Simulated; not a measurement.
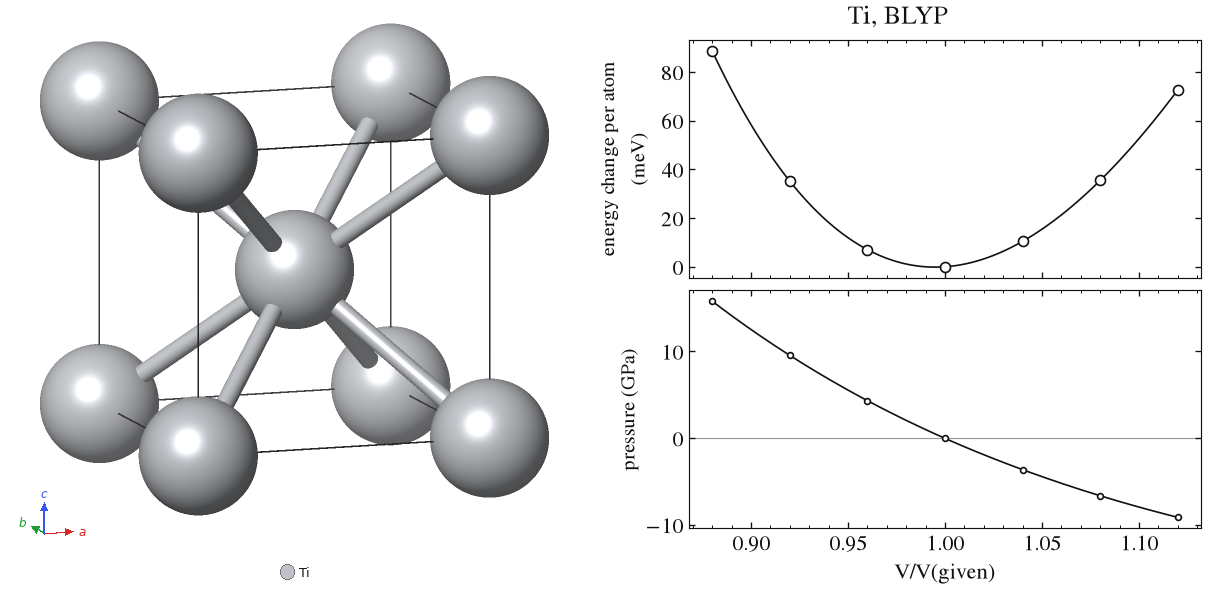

The plot gives the computed energy change per atom and pressure against V/V(given) for Ti, space group Im-3m (No. 229). The conventional cell is drawn beside the plot.

Cell as given: a = 2.844 Å, b = 2.844 Å, c = 2.844 Å, α = 109.47°, β = 109.47°, γ = 109.47°; 1 atom.

Method: plane-wave DFT, scalar-relativistic PAW made under PBE with cores redone for the functional, no dispersion; the given relaxed cell is scaled uniformly, energy at zero smearing counts from the unscaled cell, pressure at the given Fermi-Dirac smearing is positive in compression. Level: BLYP, no spin polarisation.

| setting | value |
| --- | --- |
| wave cutoff | 420 eV |
| smearing width | 0.1 eV |
| k mesh | 15×15×15 |

V(given) is 17.70 Å³/atom; the printed pressures vanish at a volume slightly off the minimum of the energy fit, as a finite basis (Pulay stress) and smearing make them.

What equilibrium volume and bulk modulus follow from the curve?

Answer. A third-order Birch–Murnaghan fit gives V0 = 17.61 Å³/atom, B0 = 101 GPa and B′ = 3.6.

Read off the course of the pressure.

Answer. It falls from 15.80 GPa at V/V(given) 0.88 to −9.13 GPa at 1.12, and changes sign near 1.00.

The computed values:

```csv
V/V(given),energy change per atom (meV),pressure (GPa)
0.88,88.63,15.80
0.92,35.19,9.55
0.96,7.05,4.33
1.00,0.00,-0.02
1.04,10.48,-3.63
1.08,35.52,-6.64
1.12,72.65,-9.13
```

Cost: 7 timed runs behind this (BLYP equation of state) took 0.75 to 1.1 s of wall time each (median 0.79 s), on 2 threads of Arm Neoverse V1. Launch command: `dft run input.yaml --threads 2 --pin off --max-ram 5120MiB --backend cpu --events-out ev --progress --plain --runs-dir out`. The hosts were shared with other jobs. The program was a development build.
